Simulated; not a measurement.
This input was run:

```
crystal:
  lattice:
    - [4.2442141994, 0.0, 0.0]
    - [0.0, 4.2442141994, 0.0]
    - [0.0, 0.0, 7.0993330163]
  atoms:
    - { symbol: Ac, position: [0.5, 0.0, 0.1789298508] }
    - { symbol: Ac, position: [0.0, 0.5, 0.8210701492] }
    - { symbol: O, position: [0.0, 0.0, 0.0] }
    - { symbol: O, position: [0.5, 0.5, 0.0] }
    - { symbol: Cl, position: [0.5, 0.0, 0.6302849936] }
    - { symbol: Cl, position: [0.0, 0.5, 0.3697150064] }
basis:
  ecutwfc: 600
  ecutrho_ratio: 5
kpoints:
  mp_grid: { grid: [4, 4, 2] }
hamiltonian:
  xc: pbe
scf:
  occupations: { method: fixed }
output: {}
gw:
  n_empty_bands: 207
  ecut_chi: 80.0
  qp_bands: [v2, c2]
  qp_kpoints: band_edges
  screening: { model: godby_needs }
```

Launched with:
```bash
dft run input.yaml --threads 8 --pin off --max-ram 12288MiB --backend cpu --events-out ev --progress --plain --runs-dir out
```

What do the quasiparticle corrections do to the gap?

The gap on the mesh goes from 4.35 eV in PBE to 5.61 eV, an opening of 1.26 eV. The valence top moves by −0.51 eV and the conduction bottom by +0.74 eV, and an edge changes its k point. A rigid shift does poorly: within 3 eV of the edges the corrections spread by 0.2 eV among the filled and 0.6 eV among the empty levels.

These values hold for 207 empty bands and a screening cutoff of 80 eV on this mesh, not for the basis limit. Spin-orbit coupling is left out, which matters for Ac.

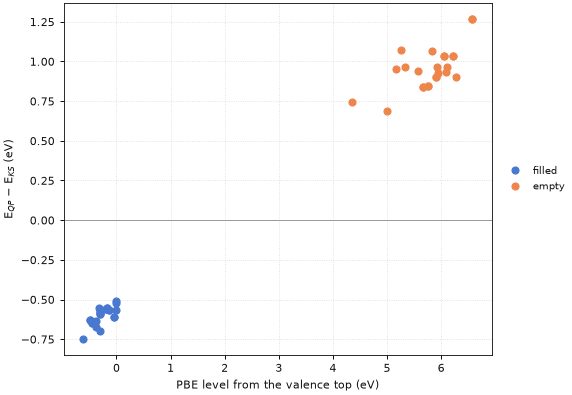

Quasiparticle corrections against the Kohn-Sham levels, at the k points for which they were computed.

The calculation behind this (6 atoms in its input) took 43 s (wall time) on 8 threads of Arm Neoverse V1, with a peak memory of 1.9 GiB. The host was shared with other jobs. The program was a development build.
